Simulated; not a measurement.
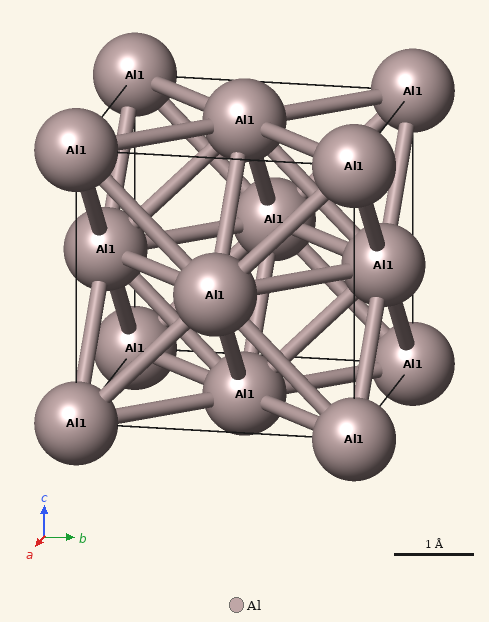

Fig. 1: The starting structure (ball-and-stick view of the cell 4 times as large as that of the calculation, set on its symmetry axes, seen slightly off an axis; atoms are numbered from 1 in the order of the input). Near neighbours in the crystal (not all of them lie inside the picture): Al has 12 Al at 2.56 Å.

## Geometry relaxation, with input and output: Al

Al (Fm-3m, 1 atom in the cell), computed with DFT, PBE, PAW with the program's default frozen-core files, scalar-relativistic, no spin polarisation.

The structure was built on a prototype by a generator; it need not be a known phase. Its volume is 0.72 times that of the source entry. It belongs to a series of runs on one base structure; here: fcc relaxed under pressure, PAW files. Figures and captions count atoms from 1; the log counts them from 0 in places.

### Input file
```yaml
crystal:
  lattice:
    - [0.0, 1.8075789914, 1.8075789914]
    - [1.8075789914, 0.0, 1.8075789914]
    - [1.8075789914, 1.8075789914, 0.0]
  atoms:
    - { symbol: Al, position: [0.0, 0.0, 0.0] }
kpoints:
  mp_grid: { grid: [18, 18, 18] }
scf:
  occupations: { method: fermi_dirac, width: 0.1 }
hamiltonian:
  xc: pbe
  pseudopotentials: { kind: paw }
output:
  forces: true
  stress: true
  eigenvalues: true
  write_density: true
  write_potential: true
  elf: true
  volumetric_format: npy
relax:
  f_tol: 0.005
  max_steps: 40
  cell: { p_target: 54.0, stress_tol: 0.03 }
```

Run as:
```bash
dft run input.yaml --threads 1 --pin off --max-ram 3584MiB --backend cpu --events-out ev --progress --plain --runs-dir out
```

### What the program printed
```
Engine: dft, x86_64-unknown-linux-gnu
Pseudopotentials: kind: paw
Pseudopotential: Al, paw, valence charge 3, recommended cutoff 420 eV (normal), Al.paw
Functional definition: PBE
  parameter kappa = 0.804
  parameter beta = 0.06672455060314922
  exchange = pbe_x(kappa = kappa, mu = beta*pi^2/3)
  correlation = pbe_c(beta = beta)
Crystal: 1 atoms, lattice volume = 11.812 Å³
Basis set: ecut = 420 eV, 259 PW (Γ), exchange–correlation on 36×36×36 points (8 copies of the dense FFT grid, shifted against one another)
Bands: 6, of which v1, the nominal top of the filled ones, is band 2 counted from 1 (1 counted from 0)
Symmetry: 48 space group operations
Space group: Fm-3m (ITA 225), of the structure as read, at distance tolerance 2.3e-5 Å
k-points: 195 of 5832
Non-local potential: Al, projectors of the file, l = 0: 2, l = 1: 2, l = 2: 1
PAW form: soft (Blöchl's): semilocal exchange-correlation on the pseudo side does not see the compensation charge
PAW one-centre angular grid: Al, 110 points (default); XC on 64 Gauss nodes
Initial density: superposition of atomic densities (neutral atoms: chi_scale 0, normalization atom), corrected by the library's trained network
Initial wavefunctions: pseudopotential atomic-orbital guess
Functional: x = pbe(κ = 0.804, μ = 0.2195149727645171), c = pbe(β = 0.06672455060314922)
SCF iter   1: F=—  HF=-536.918327 eV  |F-HF|=—  |Δ(HF+E_count)|=         —  Δρ=2.58e-3  dr2=6.59e-4  ethr=1.77e-3  ⟨swp⟩=5.2  Hψ=10314  notcnv=0
preconditioner: auto → none  [metal: Δε(μ)=0.060 eV  Ē_g=16.477 eV  σ=0.100 eV  W_gap=0.15  n_scr=0 (ndim 8)  ℏωp=18.7 eV  f_vac=0.000  D(μ)=0.31/eV (n_scr^D=0)]
SCF iter   2: F=—  HF=-536.918056 eV  |F-HF|=—  |Δ(HF+E_count)|=   2.71e-4  Δρ=1.23e-3  dr2=1.45e-4  ethr=2.20e-5  ⟨swp⟩=1.1  Hψ=2744  notcnv=0
SCF iter   3: F=—  HF=-536.917983 eV  |F-HF|=—  |Δ(HF+E_count)|=   7.29e-5  Δρ=4.02e-5  dr2=7.89e-8  ethr=4.82e-6  ⟨swp⟩=1.1  Hψ=1123  notcnv=0
SCF iter   4: F=—  HF=-536.918021 eV  |F-HF|=—  |Δ(HF+E_count)|=   3.80e-5  Δρ=3.16e-6  dr2=5.15e-10  ethr=2.63e-9  ⟨swp⟩=2.0  Hψ=1413  notcnv=0
iter 5 did not close the SCF: its close was put off for the readings that it lacked (scf_convergence_deferred on its scf_iter line)
SCF iter   5: F=-536.918021 eV  HF=-536.918021 eV  |F-HF|=8.07e-12  |Δ(HF+E_count)|=  2.91e-10  Δρ=4.13e-7  dr2=6.26e-12  ethr=1.72e-11  ⟨swp⟩=1.1  Hψ=1142  notcnv=0
SCF iter   6: F=-536.918021 eV  HF=-536.918021 eV  |F-HF|=2.27e-13  |Δ(HF+E_count)|=  8.53e-12  Δρ=9.59e-9  dr2=3.91e-15  ethr=1.00e-12  ⟨swp⟩=4.2  Hψ=5037  notcnv=0
SCF 1 converged in 6 iterations: F = -536.918021 eV  dr2 = 3.91e-15
  greatest PAW one-centre occupation: 0.477 electrons in one spin orbital (limit 2), on the Al atom at site 0 (counted from 0), in its partial waves of l = 0
relax step   1: F+E_penalty+E_count = -536.91802071 eV  Δ(F+E_penalty+E_count) = +0.000e0 eV  max|allowed force component| = 0.000e0 eV/Å  Δτ_max = 0.0000 Å  P = +54.264 GPa  Ω = 11.812 Å³  (6 SCF iters, accepted)
Crystal: 1 atoms, lattice volume = 11.823 Å³
Initial density: handed on by an earlier stage of this run
Initial wavefunctions: those handed on with the density
iter 1 solved again at ethr=5.02e-9 eV; its pass at ethr=3.10e-3 eV (dr2=1.51e-7 eV) is discarded
SCF iter   1: F=—  HF=-536.921597 eV  |F-HF|=—  |Δ(HF+E_count)|=         —  Δρ=4.03e-5  dr2=1.57e-7  ethr=5.02e-9  ⟨swp⟩=1.1  Hψ=10728  notcnv=0
preconditioner: auto → none  [metal: Δε(μ)=0.062 eV  Ē_g=16.470 eV  σ=0.100 eV  W_gap=0.15  n_scr=0 (ndim 8)  ℏωp=18.7 eV  f_vac=0.000  D(μ)=0.31/eV (n_scr^D=0)]
SCF iter   2: F=-536.921635 eV  HF=-536.921635 eV  |F-HF|=6.33e-8  |Δ(HF+E_count)|=   3.80e-5  Δρ=1.94e-5  dr2=3.64e-8  ethr=3.33e-9  ⟨swp⟩=4.4  Hψ=4146  notcnv=0
SCF 2 converged in 2 iterations: F = -536.921635 eV  dr2 = 3.64e-8
relax step   2: F+E_penalty+E_count = -536.92163488 eV  Δ(F+E_penalty+E_count) = -3.614e-3 eV  max|allowed force component| = 0.000e0 eV/Å  Δτ_max = 0.0000 Å  P = +54.016 GPa  Ω = 11.823 Å³  energy of the carried Pulay correction = -4.729e-6 eV  (2 SCF iters, dr2 threshold 1.00e-7 eV, accepted)
Initial wavefunctions: pseudopotential atomic-orbital guess (no wavefunctions were taken with the density)
iter 1 solved again at ethr=1.69e-9 eV; its pass at ethr=3.10e-3 eV (dr2=5.08e-8 eV) is discarded
SCF iter   1: F=—  HF=-536.921600 eV  |F-HF|=—  |Δ(HF+E_count)|=         —  Δρ=2.03e-5  dr2=3.98e-8  ethr=1.69e-9  ⟨swp⟩=3.5  Hψ=14039  notcnv=0
SCF iter   2: F=—  HF=-536.921638 eV  |F-HF|=—  |Δ(HF+E_count)|=   3.82e-5  Δρ=9.31e-6  dr2=8.35e-9  ethr=1.33e-9  ⟨swp⟩=2.2  Hψ=1460  notcnv=0
SCF iter   3: F=—  HF=-536.921638 eV  |F-HF|=—  |Δ(HF+E_count)|=   1.43e-8  Δρ=6.83e-7  dr2=3.05e-11  ethr=2.78e-10  ⟨swp⟩=1.8  Hψ=1398  notcnv=0
SCF iter   4: F=—  HF=-536.921638 eV  |F-HF|=—  |Δ(HF+E_count)|=  3.07e-12  Δρ=2.74e-7  dr2=4.45e-12  ethr=1.00e-12  ⟨swp⟩=4.9  Hψ=4543  notcnv=0
SCF iter   5: F=-536.921638 eV  HF=-536.921638 eV  |F-HF|=1.14e-13  |Δ(HF+E_count)|=  7.96e-13  Δρ=1.34e-8  dr2=1.37e-14  ethr=1.00e-12  ⟨swp⟩=4.0  Hψ=2652  notcnv=0
SCF 3 converged in 5 iterations: F = -536.921638 eV  dr2 = 1.37e-14
relax step   3: F+E_penalty+E_count = -536.92163811 eV  Δ(F+E_penalty+E_count) = -3.231e-6 eV  max|allowed force component| = 0.000e0 eV/Å  Δτ_max = 0.0000 Å  P = +54.014 GPa  Ω = 11.823 Å³  stress off target by 1.39e-2 GPa  SCF on the basis re-selected at this cell (its energy is not comparable with the rows above)  (5 SCF iters)
```

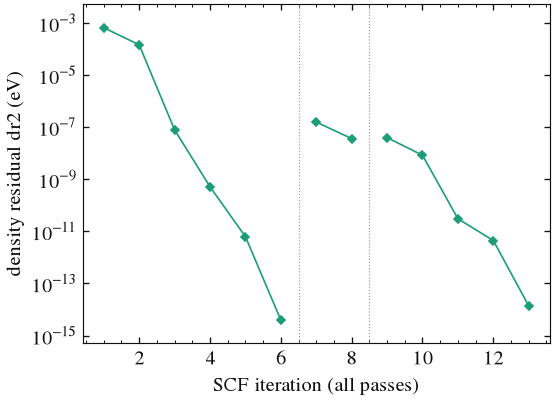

Fig. 2: Convergence of the self-consistent field: density residual dr2 against the SCF iteration. The dotted lines part the SCF passes of the relaxation: geometry steps, rejected trials and re-solves on a re-selected basis. The passes take 6, 2 and 5 iterations.

```
basis re-selected at this cell: Δ(F+E_penalty+E_count) = -3.231e-6 eV, ΔP = -0.002 GPa vs the last step (what re-selecting the basis moved, of the pressure what is left beyond the Pulay correction that the steps carried, after the strain that the cell walked since its last selection, with what the two solves' SCF thresholds leave and, on support functions, any second-order correction that the steps lacked; it is no measure of the basis error at this ecutwfc). This SCF's stress stands 1.39e-2 GPa from its target on what of the cell is left free (relax.cell.stress_tol is 3.00e-2 GPa) and its largest allowed force component is 0.00e0 eV/Å (relax.f_tol is 5.00e-3 eV/Å): within both
SCF converged after 5 iterations
Free energy (F): -536.921638 eV
Harris-Foulkes:  -536.921638 eV  (|F-HF|=1.14e-13)
Internal energy: -536.911437 eV  (E = F + TS)
E sigma→0 (E₀):  -536.916538 eV
Entropy (-TS):   -0.010201 eV (-10.201 meV/atom)
Fermi energy:    11.839059 eV
--- Per-component energies (eV) ---
  E_band       = 19.368670
  E_kinetic    = 28.788225
  E_local      = 14.938440  (includes V_loc(G=0)·N_el)
  E_nonlocal   = 11.564215
  E_hartree    = 0.244072
  E_xc         = -42.137419
  E_vxc        = -32.055254  (∫ρ·V_xc dr)
  E_paw        = -468.154323  (= ΣΔE_a)
  E_vpaw       = -4.355095  (= ΣTr[D̂ρ^β])
  E_aug_tail   = -0.000003  (compensation charges beyond the density's cutoff)
  E_ewald      = -82.154643
  E_smearing   = -0.010201  (= −TS)
  E_closure    = 0.000000  (closes the sum)
  Σ components = -536.921638   (vs F -536.921638, Δ=0.00e0)
--- Forces (eV/Å), atoms counted from 1 ---
  atom   1  Al    -0.00000000    -0.00000000     0.00000000
  max |Σ_I F_I| component: 8.22e-33 eV/Å
--- Stress (GPa, compression-positive) ---
       54.013884       0.000000       0.000000
       -0.000000      54.013884       0.000000
       -0.000000       0.000000      54.013884
  P = ⅓ Tr σ = 54.0139 GPa (540.139 kbar)
--- Band table (eV; the first three rows and the last of 195) ---
  k-point 0: bands = ["-1.7285", "26.3927", "26.3927", "26.3927", "30.9388", "30.9388"]
  k-point 1: bands = ["-1.6241", "24.9676", "26.2646", "26.2646", "30.8556", "31.2191"]
  k-point 2: bands = ["-1.3115", "22.4566", "25.9612", "25.9612", "30.5136", "31.9538"]
  k-point 194: bands = ["10.1218", "11.2137", "11.3065", "15.2702", "29.3292", "32.5205"]
--- Relaxed structure (2 steps of the walk, 2 accepted, 1 SCFs on fresh bases) ---
  F+E_penalty+E_count = -536.92163811 eV   max|allowed force component| = 0.000e0 eV/Å   (the final SCF, on the basis selected at the relaxed cell)
  cell:  # Å, volume = 11.8227 Å³
    - [1.5286116098686772e-34, 1.8081251326671106, 1.8081251326671106]
    - [1.8081251326671106, 6.36921504111948e-36, 1.8081251326671106]
    - [1.8081251326671106, 1.8081251326671106, -4.4584505287836425e-35]
  atoms:
    - { symbol: Al, position: [0.0, 0.0, 0.0] }
```

### File rho_z.tsv
```
# z_ang	rho[e/angstrom^3]
# format = dft-planar-average/11
# lattice	0.000000000	1.808125133	1.808125133
# lattice	1.808125133	0.000000000	1.808125133
# lattice	1.808125133	1.808125133	-0.000000000
# sites	1
# site	13	0.000000000	0.000000000	0.000000000
0.000000	2.371191e-1
0.142060	2.378755e-1
0.284119	2.402380e-1
0.426179	2.444538e-1
0.568239	2.505394e-1
0.710299	2.575225e-1
0.852358	2.635339e-1
0.994418	2.672940e-1
1.136478	2.690036e-1
1.278538	2.694574e-1
1.420597	2.690036e-1
1.562657	2.672940e-1
1.704717	2.635339e-1
1.846776	2.575225e-1
1.988836	2.505394e-1
2.130896	2.444538e-1
2.272956	2.402380e-1
2.415015	2.378755e-1
```

### File v_z.tsv
```
# z_ang	v_es[eV]	v_tot[eV]
# format = dft-planar-average/11
# xc	pbe
# density_cutoff_ev	1680
# datasets	Al=:simpson_from_first_knot:soft
# lattice	0.000000000	1.808125133	1.808125133
# lattice	1.808125133	0.000000000	1.808125133
# lattice	1.808125133	1.808125133	-0.000000000
# sites	1
# site	13	0.000000000	0.000000000	0.000000000
0.000000	2.275152e0	-1.006705e1
0.142060	2.309666e0	-9.949671e0
0.284119	2.428094e0	-9.598779e0
0.426179	2.699863e0	-8.945713e0
0.568239	3.267843e0	-7.880697e0
0.710299	4.266123e0	-6.467308e0
0.852358	5.654191e0	-4.935708e0
0.994418	7.124372e0	-3.494604e0
1.136478	8.232110e0	-2.381248e0
1.278538	8.640238e0	-1.944661e0
1.420597	8.232110e0	-2.381248e0
1.562657	7.124372e0	-3.494604e0
1.704717	5.654191e0	-4.935708e0
1.846776	4.266123e0	-6.467308e0
1.988836	3.267843e0	-7.880697e0
2.130896	2.699863e0	-8.945713e0
2.272956	2.428094e0	-9.598779e0
2.415015	2.309666e0	-9.949671e0
```

### Trajectory as extended XYZ (Å, eV, eV/Å), 3 frames, from step=1 to step=3
```
1
Lattice="0.0000 1.8076 1.8076 1.8076 0.0000 1.8076 1.8076 1.8076 0.0000" Properties=species:S:1:pos:R:3:forces:R:3 step=1 energy=-536.91802 pressure_GPa=54.26
Al    0.0000    0.0000    0.0000    0.0000   0.0000   0.0000
1
Lattice="0.0000 1.8081 1.8081 1.8081 0.0000 1.8081 1.8081 1.8081 0.0000" Properties=species:S:1:pos:R:3:forces:R:3 step=2 energy=-536.92164 pressure_GPa=54.02
Al    0.0000    0.0000    0.0000    0.0000   0.0000   0.0000
1
Lattice="0.0000 1.8081 1.8081 1.8081 0.0000 1.8081 1.8081 1.8081 0.0000" Properties=species:S:1:pos:R:3:forces:R:3 step=3 energy=-536.92164 pressure_GPa=54.01
Al    0.0000    0.0000    0.0000    0.0000   0.0000   0.0000
```

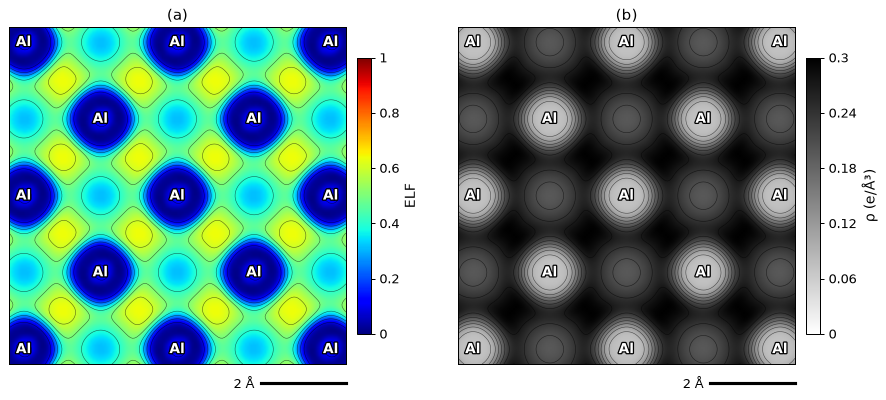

Fig. 3: (a) ELF; (b) valence electron density on the (100) plane of the conventional cell. Al–Al (2.56 Å): ρ is about 0.3 e/Å³ halfway; the ELF peaks at about 0.65 between the atoms. Away from the nuclei the density in this plane falls to 0.2 e/Å³ at its lowest. In a PAW calculation such maps are meaningful between the atoms, not at the nuclei.

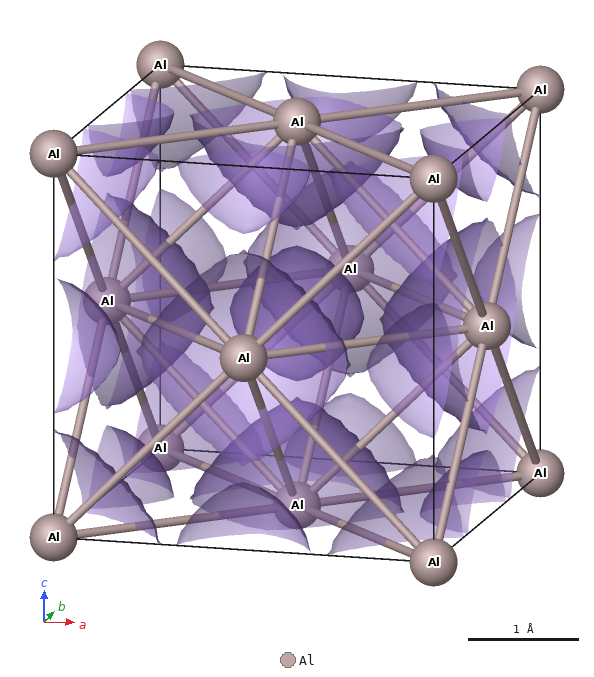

Fig. 4: Isosurface of the ELF at 0.45 (purple), seen slightly off an axis. Only the valence region is drawn (cores and ρ < 0.01 e/Å³ removed). Sticks mark near contacts. The outline is the cell set on symmetry axes. Values along some short contacts: Al–Al (2.56 Å): the ELF peaks at about 0.65 between the atoms.

### Summary

```tsv
quantity	value
outcome	converged
space group (tolerance 0.01 Å)	Fm-3m (225)
electrons treated	3
free energy	−536.9216 eV
Fermi energy	11.839 eV
pressure	54.01 GPa
final volume	11.82 Å³
largest force (length of the vector) at the end	under 0.001 eV/Å
final cell	a = 2.557 Å, b = 2.557 Å, c = 2.557 Å, α = 60.00°, β = 60.00°, γ = 60.00°
hardware	1 thread of Intel Xeon (Granite Rapids), 64 GiB of memory available, shared host
wall time	2 s
peak memory	0.34 GiB
```

### Notes

The cell was relaxed to the target pressure of the input; what is minimised is then the enthalpy E + pV.
